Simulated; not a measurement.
# Run report: TiSi16, geometry relaxation (part 2 of 2)

Continued. System: TiSi16 (defect cell, 17 atoms in the cell). Method: DFT PBE-D3(BJ), scalar-relativistic, plane waves, PAW, PAW set soft_1, no spin polarisation; cutoff 420 eV, 2×2×2 k-mesh, Fermi–Dirac smearing of 0.02 eV. It belongs to a series of runs on one base structure; here: end point A relaxed.

Geometry of the input (Å; fractional positions):
```
0.0000  5.4300  5.4300
5.4300  0.0000  5.4300
5.4300  5.4300  0.0000
Si 0.0000  0.0000  0.0000
Si 0.1250  0.1250  0.1250
Si -0.0000  0.0000  0.5000
Si 0.1250  0.1250  0.6250
Si -0.0000  0.5000  0.0000
Si 0.1250  0.6250  0.1250
Si -0.0000  0.5000  0.5000
Si 0.1250  0.6250  0.6250
Si 0.5000  -0.0000  0.0000
Si 0.6250  0.1250  0.1250
Si 0.5000  0.0000  0.5000
Si 0.6250  0.1250  0.6250
Si 0.5000  0.5000  0.0000
Si 0.6250  0.6250  0.1250
Si 0.5000  0.5000  0.5000
Si 0.6250  0.6250  0.6250
Ti 0.8274  0.3175  0.0563
```

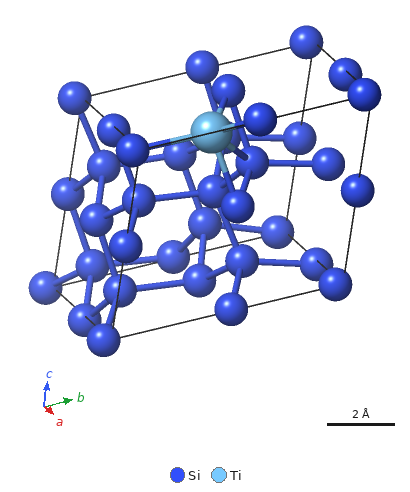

Figure 1. The geometry at step 7 of the log (ball-and-stick view of the cell of the calculation, seen slightly off an axis).

Output, continued:
```
--- Relaxed structure (12 steps of the walk, 12 accepted, 0 SCFs on fresh bases) ---
  F+E_penalty+E_count = -12676.06554164 eV   max|allowed force component| = 1.423e-2 eV/Å
  atoms:
    - { symbol: Si, position: [0.001901886058526374, -0.016359659351153414, 0.014233869330390066] }
    - { symbol: Si, position: [0.12575617400497568, 0.11806351815481451, 0.13853662750593976] }
    - { symbol: Si, position: [-0.0069111710194288915, -0.0016525624373660511, 0.511716897420363] }
    - { symbol: Si, position: [0.12578376137763508, 0.11799839560039153, 0.6324271303923454] }
    - { symbol: Si, position: [0.001462421132517544, 0.5008254797655429, 0.014815179851954963] }
    - { symbol: Si, position: [0.12164792005316086, 0.6207849487090997, 0.13736685429195705] }
    - { symbol: Si, position: [0.0007928433281297886, 0.5005951063736913, 0.4998093436186037] }
    - { symbol: Si, position: [0.12546913190541498, 0.6252000950359266, 0.6329317342707204] }
    - { symbol: Si, position: [0.4989529699236817, -0.002024176152523982, 0.005444918566035184] }
    - { symbol: Si, position: [0.6192316723412185, 0.11828701262826147, 0.13818491232739505] }
    - { symbol: Si, position: [0.4988983187377093, -0.001477267864585019, 0.5112844658388408] }
    - { symbol: Si, position: [0.6224656411184124, 0.12200077220635697, 0.6348606529227808] }
    - { symbol: Si, position: [0.48440590423057894, 0.5010590906824358, 0.01452074039336626] }
    - { symbol: Si, position: [0.618767986756783, 0.6249530541643593, 0.13887874086725172] }
    - { symbol: Si, position: [0.4985701666406769, 0.49262046848602636, 0.5121194093786088] }
    - { symbol: Si, position: [0.6183046983504351, 0.6253751133581077, 0.6326715814722739] }
    - { symbol: Ti, position: [0.8719237750595741, 0.3712894106406151, -0.11351565844882716] }
```

Trajectory as extended XYZ (Å, eV, eV/Å), 12 frames, from step=1 to step=12:
```
17
Lattice="0.0000 5.4300 5.4300 5.4300 0.0000 5.4300 5.4300 5.4300 0.0000" Properties=species:S:1:pos:R:3:forces:R:3 step=1 energy=-12672.61731
Si    0.0000    0.0000    0.0000   -2.9222   0.7502  -0.7898
Si    1.3575    1.3575    1.3575   -1.1848   4.0313   1.0369
Si    2.7150    2.7150    0.0000    0.1834   0.0481  -0.1846
Si    4.0725    4.0725    1.3575   -0.0254  -0.1335   0.1199
Si    2.7150    0.0000    2.7150    1.4111   1.3032   4.5358
Si    4.0725    1.3575    4.0725    0.0255   0.0202   0.0133
Si    5.4300    2.7150    2.7150    0.1050   0.0902  -0.1374
Si    6.7875    4.0725    4.0725   -0.1746  -0.1720   0.0599
Si    0.0000    2.7150    2.7150   -0.0189   0.0037   0.0065
Si    1.3575    4.0725    4.0725   -0.4595  -0.4037  -1.8985
Si    2.7150    5.4300    2.7150    0.1340   0.1289  -0.0180
Si    4.0725    6.7875    4.0725   -0.1108  -0.1245   0.0914
Si    2.7150    2.7150    5.4300    0.5693  -2.2273  -0.5028
Si    4.0725    4.0725    6.7875    3.2017  -0.8817   0.7905
Si    5.4300    5.4300    5.4300    0.0254   0.1501  -0.1610
Si    6.7875    6.7875    6.7875   -0.1240  -0.0263   0.1130
Ti    2.0299    4.7986    6.2171   -0.6353  -2.5571  -3.0754
17
Lattice="0.0000 5.4300 5.4300 5.4300 0.0000 5.4300 5.4300 5.4300 0.0000" Properties=species:S:1:pos:R:3:forces:R:3 step=2 energy=-12674.05480
Si   -0.0867    0.0419   -0.0323   -1.0197   0.2365  -0.2201
Si    1.3175    1.4415    1.3981   -0.3310   1.4087   0.3472
Si    2.7116    2.7235    0.0005   -0.0869  -0.1130   0.0735
Si    4.0583    4.0772    1.3509    0.0967   0.0824  -0.0818
Si    2.7602    0.0444    2.8067    0.3746   0.3799   1.5280
Si    4.1372    1.4282    4.0192   -0.0744  -0.0646   0.0636
Si    5.4798    2.7622    2.6602    0.0922   0.0928  -0.0919
Si    6.7916    4.0755    4.0820    0.1103   0.1026  -0.1282
Si   -0.0571    2.6625    2.7815    0.0926   0.0816  -0.0758
Si    1.3187    4.0403    4.0095   -0.1679  -0.1668  -0.7570
Si    2.7053    5.4200    2.7077   -0.0687  -0.0651   0.0840
Si    4.0248    6.7373    4.1154   -0.0791  -0.0770   0.0814
Si    2.7558    2.6397    5.4002    0.1764  -0.8343  -0.1738
Si    4.1553    4.0386    6.8284    1.1134  -0.2464   0.2722
Si    5.4402    5.4249    5.4319   -0.0969  -0.0733   0.0643
Si    6.7958    6.7743    6.7787    0.0848   0.0895  -0.0773
Ti    2.0218    4.7666    6.1785   -0.2166  -0.8335  -0.9080
17
Lattice="0.0000 5.4300 5.4300 5.4300 0.0000 5.4300 5.4300 5.4300 0.0000" Properties=species:S:1:pos:R:3:forces:R:3 step=3 energy=-12674.32218
Si   -0.1354    0.0770   -0.0583   -0.0494  -0.0125   0.0266
Si    1.2899    1.4917    1.4339    0.0249   0.0980  -0.0209
Si    2.6862    2.7196    0.0228   -0.0194  -0.0587   0.0277
Si    4.0577    4.1014    1.3256    0.0686   0.0384  -0.0324
Si    2.7891    0.0782    2.8613    0.0267   0.0323   0.1481
Si    4.1858    1.4782    3.9728    0.0699   0.0572  -0.0634
Si    5.5322    2.8142    2.6073    0.0529   0.0549  -0.0606
Si    6.8192    4.1017    4.0771    0.0340   0.0390  -0.0655
Si   -0.0995    2.6218    2.8273   -0.0600  -0.0529   0.0410
Si    1.2857    4.0090    3.9692    0.0657   0.0679   0.0050
Si    2.6810    5.3956    2.7107   -0.0153  -0.0165   0.0543
Si    3.9783    6.6909    4.1617   -0.0568  -0.0608   0.0595
Si    2.7890    2.5926    5.3709   -0.0344  -0.0191   0.0416
Si    4.2005    4.0126    6.8644    0.0548   0.0439  -0.0364
Si    5.4385    5.4004    5.4532   -0.0601  -0.0177   0.0262
Si    6.8215    6.7737    6.7533    0.0323   0.0651  -0.0331
Ti    2.0101    4.7400    6.1639   -0.1344  -0.2587  -0.1177
17
Lattice="0.0000 5.4300 5.4300 5.4300 0.0000 5.4300 5.4300 5.4300 0.0000" Properties=species:S:1:pos:R:3:forces:R:3 step=4 energy=-12674.37365
Si   -0.1445    0.0958   -0.0770    0.0117   0.0779  -0.0729
Si    1.2776    1.4833    1.4473    0.0153   0.0187  -0.0114
Si    2.6710    2.7157    0.0396    0.0303   0.0392  -0.0233
Si    4.0609    4.1224    1.3063   -0.0436   0.0238  -0.0207
Si    2.8097    0.0996    2.8711    0.0775   0.0816  -0.0315
Si    4.2303    1.5214    3.9312    0.0354   0.0337  -0.0322
Si    5.5785    2.8616    2.5632    0.0555   0.0564  -0.0554
Si    6.8410    4.1246    4.0756    0.0209   0.0233   0.0490
Si   -0.1257    2.5966    2.8510   -0.0197  -0.0178   0.0173
Si    1.2744    3.9969    3.9729    0.0155   0.0134  -0.0490
Si    2.6687    5.3834    2.7154    0.0266   0.0283  -0.0303
Si    3.9496    6.6638    4.1926   -0.0515  -0.0499   0.0535
Si    2.8067    2.5809    5.3523    0.0742   0.0023  -0.0738
Si    4.1923    4.0007    6.8768    0.0281   0.0145  -0.0122
Si    5.4331    5.3865    5.4688    0.0352   0.0306  -0.0218
Si    6.8403    6.7761    6.7349    0.0226  -0.0412  -0.0221
Ti    1.9660    4.6890    6.1951   -0.3333  -0.3340   0.3363
17
Lattice="0.0000 5.4300 5.4300 5.4300 0.0000 5.4300 5.4300 5.4300 0.0000" Properties=species:S:1:pos:R:3:forces:R:3 step=5 energy=-12674.65302
Si   -0.1608    0.1261   -0.1094    0.1616   0.1740  -0.1731
Si    1.2660    1.4649    1.4582    0.1218  -0.0039  -0.1220
Si    2.6604    2.7152    0.0529    0.0813   0.0659  -0.0779
Si    4.0576    4.1510    1.2815   -0.0731  -0.0015   0.0042
Si    2.8407    0.1304    2.8844    0.1606   0.1622  -0.2017
Si    4.2881    1.5779    3.8719    0.0827   0.0832  -0.0733
Si    5.6416    2.9261    2.5032    0.0327   0.0337  -0.0419
Si    6.8690    4.1541    4.0817   -0.0034  -0.0023   0.0844
Si   -0.1425    2.5788    2.8655   -0.1221  -0.1226   0.1128
Si    1.2627    3.9841    3.9855    0.1257   0.1229  -0.0339
Si    2.6591    5.3751    2.7195    0.0754   0.0755  -0.0581
Si    3.9271    6.6433    4.2178    0.0901   0.0921  -0.0902
Si    2.8374    2.5625    5.3197    0.1775   0.1458  -0.1782
Si    4.1754    3.9882    6.8875    0.0106   0.1185  -0.1214
Si    5.4309    5.3777    5.4817    0.0610   0.0783  -0.0750
Si    6.8672    6.7737    6.7102   -0.0011  -0.0673   0.0027
Ti    1.8499    4.5693    6.3054   -0.9800  -0.9533   1.0413
17
Lattice="0.0000 5.4300 5.4300 5.4300 0.0000 5.4300 5.4300 5.4300 0.0000" Properties=species:S:1:pos:R:3:forces:R:3 step=6 energy=-12675.02026
Si   -0.1636    0.1385   -0.1222    0.3490   0.1047  -0.1033
Si    1.2751    1.4499    1.4489    0.1917  -0.0259  -0.1888
Si    2.6681    2.7167    0.0462    0.0814   0.0165  -0.0789
Si    4.0584    4.1598    1.2741   -0.1188   0.0578  -0.0596
Si    2.8527    0.1424    2.8860    0.0878   0.0890  -0.3883
Si    4.3045    1.5939    3.8548    0.0990   0.0987  -0.0891
Si    5.6545    2.9396    2.4909   -0.2552  -0.2552   0.2379
Si    6.8772    4.1630    4.0819    0.0625   0.0624   0.1327
Si   -0.1292    2.5917    2.8519   -0.1634  -0.1639   0.1527
Si    1.2720    3.9929    3.9995    0.1920   0.1906  -0.0232
Si    2.6667    5.3832    2.7191    0.0775   0.0768  -0.0104
Si    3.9417    6.6584    4.2039    0.1610   0.1624  -0.1618
Si    2.8499    2.5588    5.3067    0.1099   0.3339  -0.1097
Si    4.1605    3.9966    6.8782   -0.0091   0.1881  -0.1868
Si    5.4316    5.3857    5.4752    0.0116   0.0784  -0.0767
Si    6.8753    6.7750    6.7028    0.0578  -0.1132  -0.0595
Ti    1.7343    4.4524    6.4193   -0.9348  -0.9012   1.0129
17
Lattice="0.0000 5.4300 5.4300 5.4300 0.0000 5.4300 5.4300 5.4300 0.0000" Properties=species:S:1:pos:R:3:forces:R:3 step=7 energy=-12675.39798
Si   -0.1372    0.1458   -0.1297    0.5786  -0.0039  -0.0012
Si    1.2910    1.4446    1.4329    0.1683  -0.0750  -0.1640
Si    2.6811    2.7198    0.0336    0.0340  -0.0015  -0.0328
Si    4.0579    4.1676    1.2662   -0.1086   0.1079  -0.1061
Si    2.8598    0.1494    2.8586   -0.0062  -0.0067  -0.5881
Si    4.3026    1.5918    3.8567   -0.0094  -0.0100   0.0043
Si    5.6315    2.9167    2.5131   -0.4189  -0.4189   0.4211
Si    6.8849    4.1708    4.0835    0.1065   0.1076   0.1229
Si   -0.1237    2.5969    2.8460    0.0328   0.0322  -0.0306
Si    1.2884    4.0091    4.0035    0.1625   0.1610   0.0425
Si    2.6794    5.3961    2.7160    0.0361   0.0373   0.0059
Si    3.9593    6.6762    4.1862    0.0797   0.0801  -0.0798
Si    2.8575    2.5848    5.2991   -0.0004   0.5718  -0.0043
Si    4.1555    4.0123    6.8623   -0.0683   0.1646  -0.1617
Si    5.4343    5.3985    5.4629   -0.0033   0.0346  -0.0321
Si    6.8830    6.7749    6.6950    0.1054  -0.1060  -0.1050
Ti    1.6246    4.3432    6.5313   -0.6889  -0.6753   0.7089
17
Lattice="0.0000 5.4300 5.4300 5.4300 0.0000 5.4300 5.4300 5.4300 0.0000" Properties=species:S:1:pos:R:3:forces:R:3 step=8 energy=-12675.79482
Si   -0.0726    0.1471   -0.1322    0.5317  -0.1781   0.1801
Si    1.3108    1.4393    1.4130    0.0472  -0.0312  -0.0424
Si    2.6928    2.7247    0.0228    0.0602   0.0886  -0.0487
Si    4.0575    4.1798    1.2546   -0.0061   0.0503  -0.0523
Si    2.8609    0.1499    2.7946   -0.1904  -0.1882  -0.5475
Si    4.2788    1.5680    3.8795   -0.1394  -0.1398   0.1284
Si    5.5809    2.8662    2.5645   -0.3398  -0.3359   0.3528
Si    6.8961    4.1823    4.0868    0.0449   0.0449   0.0106
Si   -0.1084    2.6122    2.8310    0.1348   0.1334  -0.1355
Si    1.3088    4.0296    4.0074    0.0338   0.0308   0.0016
Si    2.6910    5.4080    2.7117    0.0663   0.0683  -0.0967
Si    3.9767    6.6937    4.1692    0.0399   0.0401  -0.0360
Si    2.8593    2.6495    5.2966   -0.1741   0.5242   0.1735
Si    4.1500    4.0320    6.8425   -0.0216   0.0398  -0.0376
Si    5.4387    5.4102    5.4525    0.0903   0.0652  -0.0512
Si    6.8950    6.7751    6.6833    0.0487  -0.0088  -0.0513
Ti    1.5135    4.2311    6.6394   -0.2264  -0.2037   0.2525
17
Lattice="0.0000 5.4300 5.4300 5.4300 0.0000 5.4300 5.4300 5.4300 0.0000" Properties=species:S:1:pos:R:3:forces:R:3 step=9 energy=-12676.04272
Si   -0.0016    0.1044   -0.0939   -0.0981   0.0921  -0.0863
Si    1.3688    1.4468    1.3558    0.0121  -0.0667  -0.0201
Si    2.7402    2.7462   -0.0217    0.1037  -0.0496  -0.0898
Si    4.0717    4.1462    1.2923    0.0419   0.0001  -0.0094
Si    2.8090    0.0961    2.7301    0.0917   0.0884   0.0882
Si    4.1595    1.4495    3.9877   -0.0367  -0.0255   0.0280
Si    5.4693    2.7627    2.6696   -0.1895  -0.1926   0.2067
Si    6.8470    4.1372    4.0788    0.0002   0.0061  -0.0547
Si   -0.0149    2.6968    2.7473   -0.0853  -0.0742   0.0654
Si    1.3726    4.0890    3.9921    0.0080   0.0141   0.0706
Si    2.7443    5.4641    2.6907    0.1026   0.0934   0.0595
Si    4.0633    6.7787    4.0932    0.0479   0.0499  -0.0537
Si    2.8128    2.7129    5.3405    0.0995  -0.1024  -0.0906
Si    4.1575    4.0796    6.7912   -0.0575   0.0204  -0.0221
Si    5.4538    5.4541    5.4140   -0.0403   0.1033  -0.0982
Si    6.8516    6.7896    6.7267   -0.0008   0.0486  -0.0146
Ti    1.4248    4.1446    6.7228    0.0007  -0.0051   0.0210
17
Lattice="0.0000 5.4300 5.4300 5.4300 0.0000 5.4300 5.4300 5.4300 0.0000" Properties=species:S:1:pos:R:3:forces:R:3 step=10 energy=-12676.06362
Si   -0.0103    0.0864   -0.0776   -0.0517   0.0533  -0.0507
Si    1.3882    1.4406    1.3277    0.0075  -0.0618  -0.0061
Si    2.7654    2.7428   -0.0427    0.0217  -0.0218  -0.0370
Si    4.0707    4.1190    1.3220    0.0603   0.0034   0.0021
Si    2.8013    0.0903    2.7225    0.0387   0.0335   0.0482
Si    4.1218    1.4114    4.0267    0.0017  -0.0075   0.0117
Si    5.4392    2.7235    2.7174   -0.0441  -0.0376   0.0334
Si    6.8355    4.1223    4.0783    0.0084   0.0009  -0.0485
Si    0.0132    2.7334    2.7038   -0.0059  -0.0205   0.0302
Si    1.3879    4.1089    3.9996    0.0009  -0.0006   0.0608
Si    2.7642    5.4814    2.7001    0.0308   0.0374   0.0118
Si    4.1037    6.8214    4.0488   -0.0061  -0.0059   0.0068
Si    2.7997    2.7124    5.3502    0.0457  -0.0479  -0.0380
Si    4.1539    4.1092    6.7578   -0.0708   0.0148  -0.0150
Si    5.4577    5.4842    5.3858   -0.0307   0.0211  -0.0299
Si    6.8344    6.7893    6.7497    0.0094   0.0563   0.0037
Ti    1.4035    4.1219    6.7469   -0.0156  -0.0170   0.0165
17
Lattice="0.0000 5.4300 5.4300 5.4300 0.0000 5.4300 5.4300 5.4300 0.0000" Properties=species:S:1:pos:R:3:forces:R:3 step=11 energy=-12676.06429
Si   -0.0113    0.0907   -0.0803    0.0316  -0.0209   0.0193
Si    1.3947    1.4294    1.3265    0.0056   0.0623  -0.0093
Si    2.7690    2.7403   -0.0502   -0.0229   0.0121   0.0426
Si    4.0786    4.1201    1.3184   -0.0646  -0.0098   0.0019
Si    2.8003    0.0873    2.7317   -0.0151  -0.0117  -0.0230
Si    4.1183    1.4077    4.0305   -0.0080  -0.0016  -0.0021
Si    5.4280    2.7175    2.7202    0.0186   0.0146  -0.0104
Si    6.8302    4.1187    4.0722   -0.0155  -0.0088   0.0510
Si    0.0230    2.7379    2.7043   -0.0022   0.0159  -0.0263
Si    1.3967    4.1147    4.0106    0.0125   0.0147  -0.0622
Si    2.7714    5.4904    2.6969   -0.0343  -0.0423   0.0005
Si    4.1091    6.8265    4.0435    0.0123   0.0118  -0.0137
Si    2.8018    2.7072    5.3516   -0.0181   0.0260   0.0131
Si    4.1414    4.1109    6.7584    0.0706  -0.0013  -0.0001
Si    5.4505    5.4860    5.3818    0.0216  -0.0225   0.0345
Si    6.8307    6.7967    6.7493   -0.0165  -0.0588   0.0017
Ti    1.3972    4.1166    6.7518    0.0245   0.0202  -0.0177
17
Lattice="0.0000 5.4300 5.4300 5.4300 0.0000 5.4300 5.4300 5.4300 0.0000" Properties=species:S:1:pos:R:3:forces:R:3 step=12 energy=-12676.06554
Si   -0.0115    0.0876   -0.0785    0.0034   0.0030  -0.0029
Si    1.3933    1.4351    1.3239   -0.0021  -0.0086   0.0054
Si    2.7696    2.7411   -0.0465    0.0015  -0.0014  -0.0109
Si    4.0748    4.1171    1.3237    0.0033   0.0058  -0.0029
Si    2.7999    0.0884    2.7274    0.0017   0.0005  -0.0054
Si    4.1168    1.4064    4.0314    0.0052   0.0021  -0.0009
Si    5.4322    2.7183    2.7225   -0.0142  -0.0133   0.0125
Si    6.8317    4.1181    4.0761    0.0039   0.0016   0.0022
Si    0.0186    2.7389    2.6983    0.0116   0.0013   0.0063
Si    1.3926    4.1128    4.0047   -0.0057  -0.0077   0.0080
Si    2.7683    5.4853    2.7010    0.0074   0.0115  -0.0055
Si    4.1098    6.8273    4.0425   -0.0031  -0.0034   0.0044
Si    2.7996    2.7092    5.3511    0.0019   0.0051  -0.0006
Si    4.1476    4.1140    6.7534   -0.0121   0.0005   0.0009
Si    5.4557    5.4880    5.3822   -0.0071   0.0008  -0.0061
Si    6.8312    6.7928    6.7532    0.0063   0.0013  -0.0010
Ti    1.3997    4.1182    6.7506   -0.0021   0.0008  -0.0032
```

Results in brief:

- outcome: converged
- electrons treated: 76
- free energy: −12676.0655 eV
- Fermi energy: 7.591 eV
- final volume: 320.21 Å³
- largest force (length of the vector) at the end: 0.023 eV/Å
- hardware: 1 thread of Arm Neoverse V2, 24 GiB of memory available, shared host
- wall time: 66 s
- peak memory: 0.54 GiB

Remarks:

The k-point mesh may be coarse for a cell of this size, so the results may not be converged.
